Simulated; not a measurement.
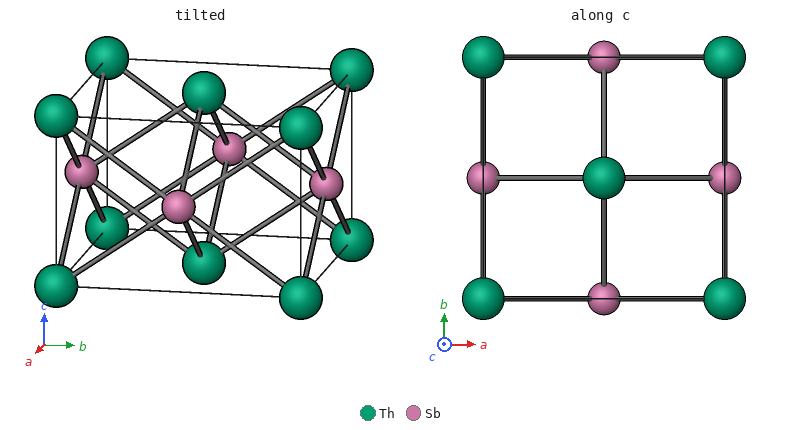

Crystal structure, ball-and-stick style, seen slightly off an axis and along the c axis. One unit cell is framed, with atoms on its boundary repeated. Cell: a = 5.54 Å, b = 5.54 Å, c = 3.88 Å, α = 90.00°, β = 90.00°, γ = 90.00°.

The structure was taken from a structure type filled with these elements by a generator (whether the compound takes this form wasn't checked). Earlier steps of the study may have refined or changed the cell and positions. It was the input of a calculation with the program.

Summary of the structure:

Answer. The stoichiometry is ThSb. Strictly the space group is P4/mmm (No. 123, within 0.01 Å). It is a distorted form of a primitive cubic structure, space group Pm-3m (No. 221) within 0.25 Å: caesium chloride (CsCl, B2) type. Content of the cell: 2 Th, 2 Sb (Z = 2). Th sits among eight Sb in a cubic arrangement at about 3.4 Å. About every Sb there are eight Th in a cubic arrangement at about 3.4 Å. The bonds build a three-dimensional framework.

Level of theory and settings: DFT PBE, scalar-relativistic, plane waves, PAW, plane-wave cutoff 420 eV, a 6×6×8 grid in reciprocal space, Gaussian smearing of 0.05 eV, no spin polarisation.

Is it conducting or gapped at this level?

Answer. A metal: bands cross the Fermi level.

Predict the Bader charges.

Answer. Th +1.29 e; Sb -1.29 e.

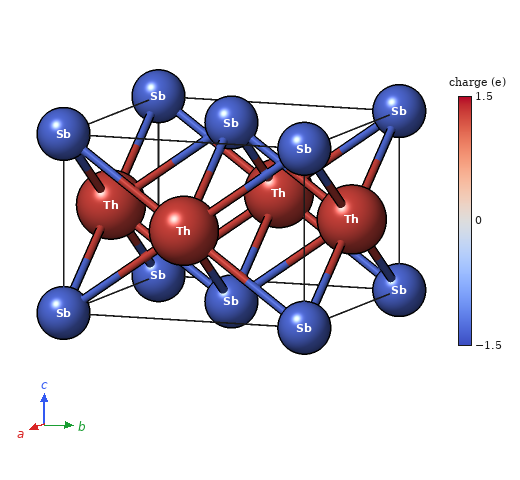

The atoms coloured by those charges. The run's cell of 4 atoms is drawn, so axes and origin can differ from the first picture.

Are forces and stress small enough to call this relaxed?

Answer. No. All forces vanish to within 0.01 eV/Å. The pressure is -2.6 GPa, so the cell would contract.

Run time: the PBE single point behind this (4 atoms in its input) took 38 s of wall time on 2 threads of Arm Neoverse V1, with a peak memory of 0.67 GiB. Command: `dft run input.yaml --threads 2 --pin off --max-ram 3072MiB --backend cpu --events-out ev --progress --plain --runs-dir out`. The host was shared with other jobs. The program was a development build.
